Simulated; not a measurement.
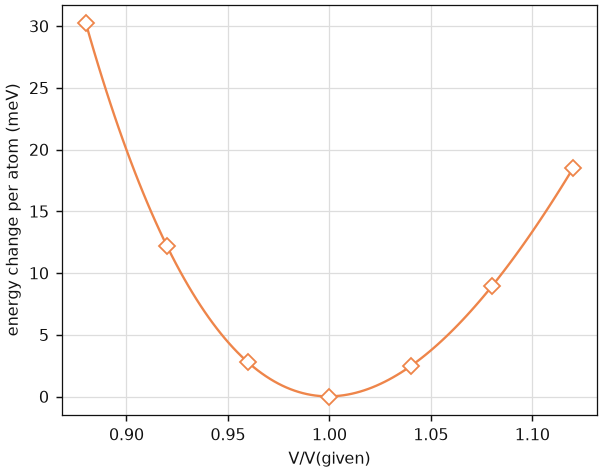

The plot gives the computed energy change per atom against V/V(given).

Computed with an electronic-structure code: plane-wave DFT, scalar-relativistic PAW made under PBE with cores redone for the functional, no dispersion; the given relaxed cell is scaled uniformly, energy at zero smearing counts from the unscaled cell, pressure at the given Fermi-Dirac smearing is positive in compression. Level: revPBE, no spin polarisation.

> For which of these solids was it computed?
A. Ti, Pm-3m (No. 221), 19.0 Å³/atom
B. Pt, Pm-3m (No. 221), 18.4 Å³/atom
C. Zn, Fd-3m (No. 227), 26.1 Å³/atom

C, Zn: energy change per atom from 0.00 meV to 30.22 meV, V0 26.06 Å³/atom, B0 19.9 GPa. The others give: Pt, energy change per atom from 0 meV to 182 meV, V0 18.32 Å³/atom, B0 173 GPa; Ti, energy change per atom from 0.00 meV to 71.39 meV, V0 18.9 Å³/atom, B0 75.5 GPa.

Cost: 21 timed runs behind this (revPBE equation of state) took 0.51 to 1.7 s of wall time each (median 0.79 s), on 2 threads of Arm Neoverse V1 (where recorded). Some hosts were shared, and the program was a development build.
